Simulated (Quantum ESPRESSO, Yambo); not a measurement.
# A GW chain in Yambo: Sb (buckled honeycomb monolayer), part 2 of 3

Aim: the G0W0 gap of Sb (buckled honeycomb monolayer) on PBE with spin-orbit coupling, step by step.

Quantum ESPRESSO 7.5 and Yambo 5.3.0; PBE and many-body steps on it, plane waves. Known limits of the many-body steps: not at the basis limit.

So far. Step 3 (Ground state): The gap is indirect, with the least direct gap 0.17 eV higher.

## Step 4: Bands along the symmetry lines

Level of this step: DFT, PBE with spin-orbit coupling, plane waves, norm-conserving pseudopotentials (Quantum ESPRESSO).

Levels along a band path, at the cheap level, show where the edges lie and whether the meshes to come will hold them.

File pw.in:

```
&control
  calculation = 'bands'
  prefix = 'x'
  outdir = 'o'
  pseudo_dir = 'pseudo'
/
&system
  ibrav = 0
  nat = 2
  ntyp = 1
  ecutwfc = 88.0
  nbnd = 58
  force_symmorphic = .true.
  noncolin = .true.
  lspinorb = .true.
/
&electrons
  conv_thr = 1e-9
  electron_maxstep = 80
  diago_full_acc = .true.
  diago_thr_init = 5e-6
/
ATOMIC_SPECIES
  Sb 121.76 Sb.upf
CELL_PARAMETERS angstrom
  4.1361780447 -0.0000000002 0.0000000000
  -2.0680890222 3.5820352614 0.0000000000
  0.0000000000 0.0000000000 14.0000000000
ATOMIC_POSITIONS crystal
  Sb 0.3333333333 0.6666666667 0.4417690703
  Sb 0.6666666667 0.3333333333 0.5582309297
K_POINTS crystal
  25
  0.00000000 0.00000000 0.00000000 1
  0.06250000 0.00000000 0.00000000 1
  0.12500000 0.00000000 0.00000000 1
  0.18750000 0.00000000 0.00000000 1
  0.25000000 0.00000000 0.00000000 1
  0.31250000 0.00000000 0.00000000 1
  0.37500000 0.00000000 0.00000000 1
  0.43750000 0.00000000 0.00000000 1
  0.50000000 0.00000000 0.00000000 1
  0.47916667 0.04166667 0.00000000 1
  0.45833333 0.08333333 0.00000000 1
  0.43750000 0.12500000 0.00000000 1
  0.41666666 0.16666666 0.00000000 1
  0.39583333 0.20833333 0.00000000 1
  0.37500000 0.25000000 0.00000000 1
  0.35416666 0.29166666 0.00000000 1
  0.33333333 0.33333333 0.00000000 1
  0.29166666 0.29166666 0.00000000 1
  0.25000000 0.25000000 0.00000000 1
  0.20833333 0.20833333 0.00000000 1
  0.16666666 0.16666666 0.00000000 1
  0.12500000 0.12500000 0.00000000 1
  0.08333333 0.08333333 0.00000000 1
  0.04166667 0.04166667 0.00000000 1
  0.00000000 0.00000000 0.00000000 1
```

Started as:

```sh
$ OMP_NUM_THREADS=1 mpirun -n 8 pw.x -nk 8 -in pw.in > pw.out
```

Output:

```text
[banner, memory and clock lines left out]
Program PWSCF v.7.5 starts

     Atomic positions and unit cell read from directory:
     o/x.save/

     Message from routine setup:
     using ibrav=0 with symmetry is DISCOURAGED, use correct ibrav instead

     G-vector sticks info

     bravais-lattice index     =            0
     lattice parameter (alat)  =       7.8162  a.u.
     unit-cell volume          =    1399.7605 (a.u.)^3
     number of atoms/cell      =            2
     number of atomic types    =            1
     number of electrons       =        46.00
     number of Kohn-Sham states=           58
     kinetic-energy cutoff     =      88.0000  Ry
     charge density cutoff     =     352.0000  Ry
     Exchange-correlation= PBE
                           (   1   4   3   4   0   0   0)
     Non magnetic calculation with spin-orbit

     celldm(1)=   7.816244  celldm(2)=   0.000000  celldm(3)=   0.000000
     celldm(4)=   0.000000  celldm(5)=   0.000000  celldm(6)=   0.000000

     crystal axes: (cart. coord. in units of alat)
               a(1) = (   1.000000  -0.000000   0.000000 )
               a(2) = (  -0.500000   0.866025   0.000000 )
               a(3) = (   0.000000   0.000000   3.384767 )

     reciprocal axes: (cart. coord. in units 2 pi/alat)
               b(1) = (  1.000000  0.577350 -0.000000 )
               b(2) = (  0.000000  1.154701 -0.000000 )
               b(3) = ( -0.000000 -0.000000  0.295441 )
     Pseudo is Norm-conserving + core correction, Zval = 23.0
     Generated using ONCVPSP code by D. R. Hamann
     Using radial grid of 1468 points, 10 beta functions with:
     Sb               23.00   121.76000     Sb( 1.00)

     12 Sym. Ops., with inversion, found

   Cartesian axes

     site n.     atom                  positions (alat units)
         1        Sb     tau(   1) = (  -0.0000000   0.5773503   1.4952855  )
         2        Sb     tau(   2) = (   0.5000000   0.2886751   1.8894818  )

     number of k points=    25
                       cart. coord. in units 2pi/alat
        k(    1) = (   0.0000000   0.0000000   0.0000000), wk =   0.0400000
        k(    2) = (   0.0625000   0.0360844   0.0000000), wk =   0.0400000
        k(    3) = (   0.1250000   0.0721688   0.0000000), wk =   0.0400000
[...]
[... 13 further rows ...]
        k(   24) = (   0.0416667   0.0721688   0.0000000), wk =   0.0400000
        k(   25) = (   0.0000000   0.0000000   0.0000000), wk =   0.0400000

     Dense  grid:   156151 G-vectors     FFT dimensions: (  48,  48, 160)

     The potential is recalculated from file :
     o/x.save/charge-density

     Starting wfcs are   52 randomized atomic wfcs +    6 random wfcs

     Band Structure Calculation

     End of band structure calculation

          k = 0.0000 0.0000 0.0000 ( 19537 PWs)   bands (ev):

  -143.6892-143.6892-143.6885-143.6885-102.6425-102.6425-102.6398-102.6398
   -94.0734 -94.0734 -94.0688 -94.0688 -94.0423 -94.0423 -94.0379 -94.0379
   -29.2730 -29.2730 -29.2330 -29.2330 -29.2330 -29.2330 -29.1932 -29.1932
   -28.0532 -28.0532 -28.0408 -28.0408 -28.0315 -28.0315 -27.9275 -27.9275
[...]
6.2917   6.2917

          k = 0.0625 0.0361 0.0000 ( 19531 PWs)   bands (ev):

  -143.6892-143.6892-143.6885-143.6885-102.6425-102.6425-102.6398-102.6398
[...]
6.3588   6.3588

          k = 0.1250 0.0722 0.0000 ( 19528 PWs)   bands (ev):

  -143.6892-143.6892-143.6885-143.6885-102.6425-102.6425-102.6399-102.6399
[...]
6.3096   6.3096

[...]
k = 0.0417 0.0722 0.0000 ( 19531 PWs)   bands (ev):

  -143.6892-143.6892-143.6885-143.6885-102.6425-102.6425-102.6398-102.6398
[...]
6.3687   6.3688

          k = 0.0000 0.0000 0.0000 ( 19537 PWs)   bands (ev):

  -143.6892-143.6892-143.6885-143.6885-102.6425-102.6425-102.6398-102.6398
[...]
-0.8836  -0.8836  -0.1974  -0.1974   0.1295   0.1295   1.3688   1.3688
     2.4441   2.4441   2.9061   2.9061   4.3132   4.3132   4.4175   4.4175
     6.2917   6.2917

     XML data file, pseudopotentials, collected wavefunctions
```

Wall time 1.9 min (8 MPI ranks of Arm Neoverse V1, shared host); peak memory 2.5 GiB.

This step gave:

```
gap                        : 1.051 eV
k of the valence top       : 0, 0, 0
k of the conduction bottom : 0.3125, 0, 0
least direct gap           : 1.239 eV
```

The gap is 1.051 eV, −0.017 eV from the run before at this level.

The electronic bands at the labelled points (eV, zero at the top of the highest filled band):

| point | band 43 | band 44 | band 45 | band 46 | band 47 | band 48 | band 49 | band 50 |
| --- | --- | --- | --- | --- | --- | --- | --- | --- |
| Γ | -0.33 | -0.33 | 0.00 | 0.00 | 1.24 | 1.24 | 2.31 | 2.31 |
| M | -1.97 | -1.97 | -1.51 | -1.51 | 1.39 | 1.39 | 2.27 | 2.27 |
| K | -2.10 | -2.10 | -1.92 | -1.92 | 1.32 | 1.32 | 3.28 | 3.28 |
| Γ | -0.33 | -0.33 | 0.00 | 0.00 | 1.24 | 1.24 | 2.31 | 2.31 |

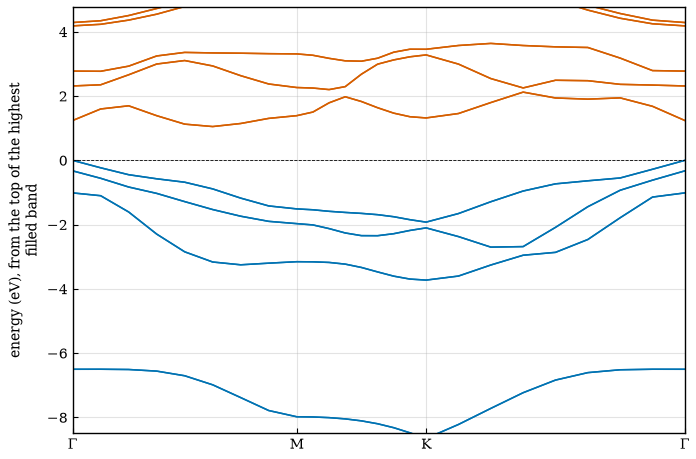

Electronic bands along the path; lines of filled and empty bands in two colours.

## Step 5: Empty states on the mesh, 6×6×1 mesh, 130 bands

The sums over transitions need many empty states on a uniform mesh; this step solves for them.

File pw.in:

```
&control
  calculation = 'nscf'
  prefix = 'x'
  outdir = 'o'
  pseudo_dir = 'pseudo'
/
&system
  ibrav = 0
  nat = 2
  ntyp = 1
  ecutwfc = 88.0
  nbnd = 130
  force_symmorphic = .true.
  noncolin = .true.
  lspinorb = .true.
/
&electrons
  conv_thr = 1e-9
  electron_maxstep = 80
  diago_full_acc = .true.
  diago_thr_init = 5e-6
/
ATOMIC_SPECIES
  Sb 121.76 Sb.upf
CELL_PARAMETERS angstrom
  4.1361780447 -0.0000000002 0.0000000000
  -2.0680890222 3.5820352614 0.0000000000
  0.0000000000 0.0000000000 14.0000000000
ATOMIC_POSITIONS crystal
  Sb 0.3333333333 0.6666666667 0.4417690703
  Sb 0.6666666667 0.3333333333 0.5582309297
K_POINTS automatic
  6 6 1 0 0 0
```

Started as:

```sh
$ OMP_NUM_THREADS=1 mpirun -n 8 pw.x -nk 4 -in pw.in > pw.out
```

Output:

```text
[banner, memory and clock lines left out]
Program PWSCF v.7.5 starts

     Atomic positions and unit cell read from directory:
     o/x.save/

     Message from routine setup:
     using ibrav=0 with symmetry is DISCOURAGED, use correct ibrav instead

     bravais-lattice index     =            0
     lattice parameter (alat)  =       7.8162  a.u.
     unit-cell volume          =    1399.7605 (a.u.)^3
     number of atoms/cell      =            2
     number of atomic types    =            1
     number of electrons       =        46.00
     number of Kohn-Sham states=          130
     kinetic-energy cutoff     =      88.0000  Ry
     charge density cutoff     =     352.0000  Ry
     Exchange-correlation= PBE
                           (   1   4   3   4   0   0   0)
     Non magnetic calculation with spin-orbit

     celldm(1)=   7.816244  celldm(2)=   0.000000  celldm(3)=   0.000000
     celldm(4)=   0.000000  celldm(5)=   0.000000  celldm(6)=   0.000000

     crystal axes: (cart. coord. in units of alat)
               a(1) = (   1.000000  -0.000000   0.000000 )
               a(2) = (  -0.500000   0.866025   0.000000 )
               a(3) = (   0.000000   0.000000   3.384767 )

     reciprocal axes: (cart. coord. in units 2 pi/alat)
               b(1) = (  1.000000  0.577350 -0.000000 )
               b(2) = (  0.000000  1.154701 -0.000000 )
               b(3) = ( -0.000000 -0.000000  0.295441 )
     Pseudo is Norm-conserving + core correction, Zval = 23.0
     Generated using ONCVPSP code by D. R. Hamann
     Using radial grid of 1468 points, 10 beta functions with:
     Sb               23.00   121.76000     Sb( 1.00)

     12 Sym. Ops., with inversion, found

   Cartesian axes

     site n.     atom                  positions (alat units)
         1        Sb     tau(   1) = (  -0.0000000   0.5773503   1.4952855  )
         2        Sb     tau(   2) = (   0.5000000   0.2886751   1.8894818  )

     number of k points=     7
                       cart. coord. in units 2pi/alat
        k(    1) = (   0.0000000   0.0000000   0.0000000), wk =   0.0277778
        k(    2) = (   0.0000000   0.1924501   0.0000000), wk =   0.1666667
        k(    3) = (   0.0000000   0.3849002   0.0000000), wk =   0.1666667
        k(    4) = (  -0.0000000  -0.5773503   0.0000000), wk =   0.0833333
        k(    5) = (   0.1666667   0.2886751   0.0000000), wk =   0.1666667
        k(    6) = (   0.1666667   0.4811252   0.0000000), wk =   0.3333333
        k(    7) = (   0.3333333   0.5773503   0.0000000), wk =   0.0555556

     Dense  grid:   156151 G-vectors     FFT dimensions: (  48,  48, 160)

     The potential is recalculated from file :
     o/x.save/charge-density

     Starting wfcs are   52 randomized atomic wfcs +   78 random wfcs

     Band Structure Calculation

     End of band structure calculation

          k = 0.0000 0.0000 0.0000 ( 19537 PWs)   bands (ev):

  -143.6892-143.6892-143.6885-143.6885-102.6425-102.6425-102.6398-102.6398
   -94.0734 -94.0734 -94.0688 -94.0688 -94.0423 -94.0423 -94.0379 -94.0379
   -29.2730 -29.2730 -29.2330 -29.2330 -29.2330 -29.2330 -29.1932 -29.1932
   -28.0532 -28.0532 -28.0408 -28.0408 -28.0315 -28.0315 -27.9275 -27.9275
[...]
[... 5 further rows ...]
[...]
19.2289  19.2290

          k = 0.0000 0.1925 0.0000 ( 19550 PWs)   bands (ev):

  -143.6892-143.6892-143.6885-143.6885-102.6424-102.6424-102.6400-102.6400
[...]
[... 5 further rows ...]
[...]
20.2217  20.2221

          k = 0.0000 0.3849 0.0000 ( 19518 PWs)   bands (ev):

  -143.6891-143.6891-143.6887-143.6887-102.6420-102.6420-102.6404-102.6404
[...]
10.6011  10.6011  10.6498  10.6498  12.1509  12.1509  12.5492  12.5492
     [... 5 further rows ...]
    20.0841  20.0841  20.4377  20.4377  20.5720  20.5720  20.9982  20.9982
    21.2583  21.2584

          k =-0.0000-0.5774 0.0000 ( 19516 PWs)   bands (ev):

     [... further k-points ...]

     highest occupied, lowest unoccupied level (ev):     0.1295    1.1981

     XML data file, pseudopotentials, collected wavefunctions
```

The job ended after 2.4 min (8 MPI ranks; peak memory 2.3 GiB; 11 min of CPU time).

This step gave:

```
gap                                                           : 1.069 eV
k of the valence top                                          : 0, 0, 0
k of the conduction bottom                                    : 0, 0.3333, 0
least direct gap                                              : 1.239 eV
k points computed                                             : 7
lowest point of the top converged band, above the valence top : 19.10 eV
```

On this mesh the gap is 1.069 eV.

## Step 6: Conversion and set-up

This step: Yambo 5.3.0; conversion and set-up on PBE with spin-orbit coupling, plane waves, norm-conserving pseudopotentials.

The states are converted to the many-body program's format and the q mesh is built.

Started as:

```sh
$ (cd o/x.save; p2y > p2y.log; mv SAVE ../..); yambo > setup.log
```

Output:

```text
 Yambo, version 5.3.0

 [02] CORE Variables Setup
 =========================

  [02.01] Unit cells
  ==================

  Cell kind             :  HCP
  Atoms in the cell     :  Sb
  number of Sb atoms    :  2

  List of atomic masses
  Mass of Sb    :  121.7600

  List of atomic coordinates    : [cc]
  Sb1       : -0.20184E-09   4.5127       11.688      order 1
  Sb2       :   3.90812   2.25636  14.76865  order 2

  Alat factors          :   7.81624   6.76907  26.45617 [a.u.]
  Direct lattice volume :   1399.76    [a.u.]
  Direct lattice vectors:  A[ 1 ]  A[ 2 ]  A[ 3 ]
   A[ 1 ]:   1.0000     -0.55834E-10   0.0000      [iru]
    7.8162     -0.37795E-09   0.0000      [cc]
   A[ 2 ]: -0.500000  1.000000  0.000000  [iru]
  -3.908122  6.769066  0.000000  [cc]
   A[ 3 ]:  0.000000  0.000000  1.000000  [iru]
    0.00000   0.00000  26.45617  [cc]

  Recip. lattice volume :  0.177209 [a.u.]
  Recip. lattice vectors:  B[ 1 ]  B[ 2 ]  B[ 3 ]
   B[ 1 ]:  1.000000  0.500000  0.000000  [iku]
   0.803863  0.464110 -0.000000  [cc]
   B[ 2 ]:  0.55834E-10   1.0000       0.0000      [iku]
   0.44883E-10  0.92822      -0.0000      [cc]
   B[ 3 ]:  0.000000  0.000000  1.000000  [iku]
  -0.000000 -0.000000  0.237494  [cc]

  [02.02] Symmetries
  ==================

  Inversion symmetry    : yes
  Spatial inversion     : yes
  Inversion index       :   7
  K-space Time-reversal : no
  Magnetic symmetries   : no
  Group table correct   : yes
  Symmetries units      :  [cc]

   [S  1]:   1.0000      0.98331E-26   0.0000      0.13453E-16   1.0000       0.0000       0.0000       0.0000       1.0000
   [S  2]:   1.0000     -0.96708E-10   0.0000     -0.83751E-10  -1.0000       0.0000       0.0000       0.0000      -1.0000
   [S  3]: -0.500000  0.866025  0.000000 -0.866025 -0.500000  0.000000  0.000000  0.000000  1.000000
[...]
[S 11]:  0.500000  0.866025  0.000000  0.866025 -0.500000  0.000000  0.000000  0.000000  1.000000
   [S 12]:  0.500000 -0.866025  0.000000 -0.866025 -0.500000  0.000000  0.000000  0.000000  1.000000

  [02.03] Reciprocal space
  ========================

  nG shells         :   6857
  nG charge         :  156151
  nG WFs            :  22953
  nC WFs            :  19550
  G-vecs. in first 80 shells:  [ Number ]
     1    3    5    7   13   15   27   39   51
    53   65   67   79   85   97   99  111  123
   135  141  153  165  167  179  191  203  215
[...]
813   825   837   839   851   863   887   899
  ...
  Shell energy in first 80 shells:  [ mHa ]
[...]
4061.05      4112.56      4130.99      4328.40      4397.46      4491.85      4543.36      4582.21      4704.80
    4766.09      4820.49      4892.43      5135.60      5169.56      5196.89      5197.76      5259.05      5282.37
    5299.92      5353.44      5423.38      5527.54      5600.36      5620.79      5628.56      5682.08
  ...

[...]
K/Q-points units:
  rlu = crystal or reduced units; cc = cartesian coordinates; iku = interal k-units

  K [1]          [rlu]:  0.000000  0.000000  0.000000
         WF components:  19537
  K [2]          [rlu]: -0.48894E-26  0.16667       0.0000
         WF components:  19550
  K [3]          [rlu]: -0.97789E-26  0.33333       0.0000
         WF components:  19518
  K [4]          [rlu]:  0.98216E-26 -0.50000       0.0000
         WF components:  19516
  K [5]          [rlu]:  0.166667  0.166667  0.000000
         WF components:  19518
  K [6]          [rlu]:  0.166667  0.333333  0.000000
         WF components:  19518
  K [7]          [rlu]:  0.333333  0.333333  0.000000
         WF components:  19548

  [02.05] Energies & Occupations
  ==============================

  [X] === General ===
  [X] Electronic Temperature                        :  0.000000  0.000000 [eV K]
  [X] Bosonic    Temperature                        :  0.000000  0.000000 [eV K]
  [X] Finite Temperature mode                       : no
  [X] El. density                                   :  0.22177E+24 [cm-3]
  [X] Fermi Level                                   :  0.129500 [eV]

  [X] === Gaps and Widths ===
  [X] Conduction Band Min                           :  1.068573 [eV]
  [X] Valence Band Max                              :  0.000000 [eV]
  [X] Filled Bands                                  :   46
  [X] Empty Bands                                   :   47  130
  [X] Direct Gap                                    :  1.239282 [eV]
  [X] Direct Gap localized at k                     :  1
  [X] Indirect Gap                                  :  1.068573 [eV]
  [X] Indirect Gap between kpts                     :  1  3
  [X] Last valence band width                       :  1.922388 [eV]
  [X] 1st conduction band width                     :  0.871988 [eV]

  E @ K [1]:  [eV]
  -143.8187 -143.8187 -143.8180 -143.8180 -102.7720 -102.7720 -102.7693 -102.7693
[...]
occ @ K [1]
[...]
E @ K [2]:  [eV]
[...]
occ @ K [2]
[...]
E @ K [3]:  [eV]
[...]
occ @ K [3]
[...]
E @ K [4]:  [eV]
[...]
occ @ K [4]
[...]
E @ K [5]:  [eV]
[...]
occ @ K [5]
[...]
E @ K [6]:  [eV]
[...]
occ @ K [6]
[...]
E @ K [7]:  [eV]
[...]
occ @ K [7]
[...]
0.000000  0.000000  0.000000  0.000000  0.000000  0.000000  0.000000  0.000000
   0.000000  0.000000  0.000000  0.000000  0.000000  0.000000  0.000000  0.000000

 [03] Transferred momenta grid and indexing
 ==========================================

 IBZ Q-points                                      :   7
 BZ  Q-points                                      :   36

 K/Q-points units:
 rlu = crystal or reduced units; cc = cartesian coordinates; iku = interal k-units

 Q [1]          [rlu]:  0.000000  0.000000  0.000000
 Q [2]          [rlu]:  0.25891E-17  0.16667       0.0000
 Q [3]          [rlu]:  0.51782E-17  0.33333       0.0000
 Q [4]          [rlu]: -0.77673E-17 -0.50000       0.0000
 Q [5]          [rlu]:  0.166667  0.166667  0.000000
 Q [6]          [rlu]:  0.166667  0.333333  0.000000
 Q [7]          [rlu]:  0.333333  0.333333  0.000000

  [03.01] X indexes
  =================

   [03.01.01] Sigma indexes
   ========================

 [06] Game Over & Game summary
```

[end of part 2 of 3]

[Paths, hosts, dates, memory and timing lines, banners, echoed tables and standing remarks are left out of the program output.]

[Logs are printed without paths, hosts, clocks, repeated set-up lines and the standing remarks that a program may print on its own settings, such as how far it seeks lower states.]

[Runs of the session that timed out or met a known fault of the program may be left out.]

[Hosts, paths, dates, database ids (printed as entryN), source tags and the programs' standing remarks are cut or masked in the printed files.]
